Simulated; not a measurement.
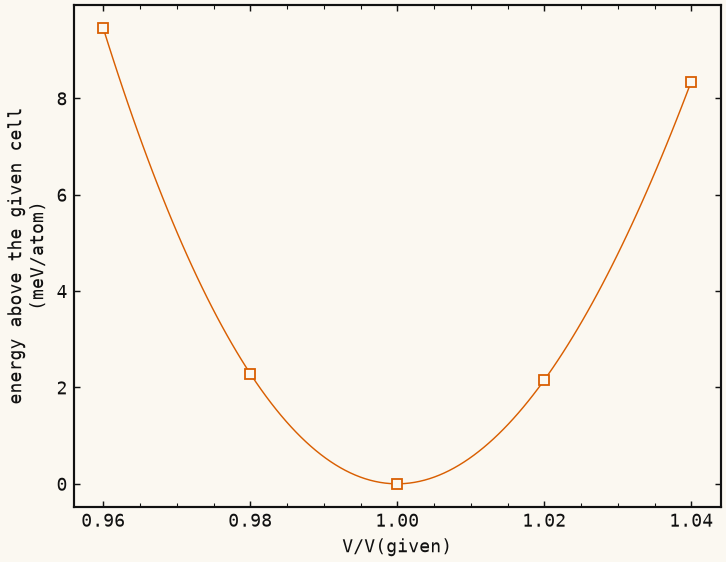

The figure shows the energy above the given cell against V/V(given).

Computed with an electronic-structure code: plane-wave density functional theory, PAW datasets, Gaussian smearing 0.05 eV: equation of state, the given cell scaled in volume with shape and atoms relaxed at each volume (as far as symmetry leaves them free); third-order Birch-Murnaghan fit. Level: PBEsol, no spin polarisation.

For which of these solids was it computed?
A. HfC, P-6m2 (No. 187), 12.8 Å³/atom
B. YP, F-43m (No. 216), 30.1 Å³/atom
C. BaC₂, I4/mmm (No. 139), 22.2 Å³/atom

B, YP: energy above the given cell from 0.00 meV/atom to 9.46 meV/atom, V0 30.14 Å³/atom, B0 59 GPa. The others give: BaC₂, energy above the given cell from 0.00 meV/atom to 5.38 meV/atom, V0 22.24 Å³/atom, B0 44.7 GPa; HfC, energy above the given cell from 0.00 meV/atom to 14.55 meV/atom, V0 12.82 Å³/atom, B0 212 GPa.

For BaC₂, limits of the calculation: the elastic constants find this structure unstable.

For HfC, limits of the calculation: a displaced or strained cell of this compound lies below its relaxed cell.

Wall-clock times with 2 to 3 atoms in the input, where recorded: PBEsol single point (7 runs), 1.3 to 12 s each; PBEsol fixed-volume relaxation (8 runs), 11 to 17 s each. They ran on 4 threads (processor not recorded). Each time covers all that its run computed. The program was a development build.
